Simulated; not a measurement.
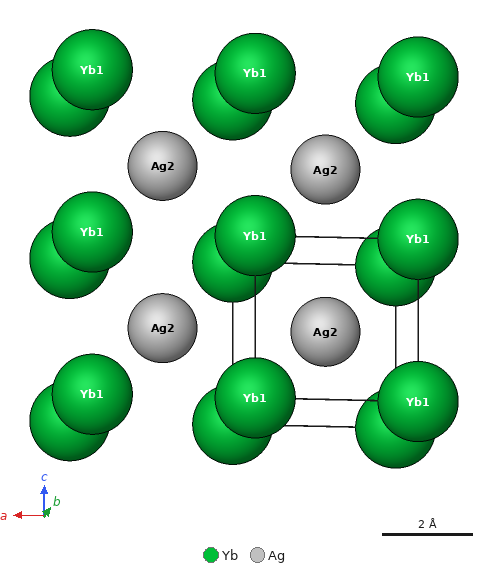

This is the input geometry for a relaxation of solid YbAg (a generated structure, set up in Pm-3m). The picture is a spheres-only view of the cell of the calculation, repeated 2 × 1 × 2 with one cell outlined, seen from a free direction.

These are results of DFT PBE, scalar-relativistic, plane waves, PAW, not measurements.

The input:
```yaml
crystal:
  lattice:
    - [3.69092081, 0.0, 0.0]
    - [0.0, 3.69092081, 0.0]
    - [0.0, 0.0, 3.69092081]
  atoms:
    - { symbol: Yb, position: [0.0, 0.0, 0.0] }
    - { symbol: Ag, position: [0.5, 0.5, 0.5] }
basis:
  ecutwfc: 420
kpoints:
  mp_grid: { grid: [8, 8, 8] }
hamiltonian:
  xc: pbe
scf:
  occupations: { method: gaussian, width: 0.05 }
output:
  forces: true
  stress: true
  eigenvalues: true
relax:
  adjacent_minimum: "off"
  f_tol: 0.005
  max_steps: 80
  cell: { stress_tol: 0.05 }
```

Command:
```bash
dft run input.yaml --threads 8 --pin off --max-ram 14336MiB --backend cpu --events-out ev --progress --plain --runs-dir out
```

> Predict the outcome.

No atom moves by more than 0.005 Å relative to the cell. The volume changes by −1.5 %, with a = b = c 3.691 → 3.672 Å (−0.5 %). Some distances before and after: Yb1–Ag2 3.196 → 3.180 Å. The space group stays Pm-3m (No. 221). The energy falls by 0.8 meV per atom in 1 accepted move (2 points after the start). All forces vanish by symmetry, so only the cell relaxes. The pressure goes from −0.67 to 0.01 GPa. At 1 point the geometry stayed and the basis and grid were re-selected for the new cell (energy shift of 0.1 meV per atom at most each time). The run took 0.95 s on 8 threads of AMD EPYC 9R45 96-Core Processor (Zen 5), with other jobs on the host, peak memory 0.48 GiB.

Step by step:

```json
{"step": "0", "E − E(0), meV/atom": "0.00", "pressure, GPa": "-0.67", "volume, Å³/atom": "25.141", "note": ""}
{"step": "1", "E − E(0), meV/atom": "-0.93", "pressure, GPa": "0.01", "volume, Å³/atom": "24.756", "note": ""}
{"step": "2", "E − E(0), meV/atom": "-0.80", "pressure, GPa": "0.01", "volume, Å³/atom": "24.756", "note": "same geometry, new basis"}
```

Final geometry:

```xyz
2
Lattice="3.6720 0.0000 0.0000 0.0000 3.6720 0.0000 0.0000 0.0000 3.6720" Properties=species:S:1:pos:R:3 pbc="T T T"
Yb    3.6720    3.6720    3.6720
Ag    1.8360    1.8360    1.8360
```

Limits of the set-up: 4f states are treated without a Hubbard U.
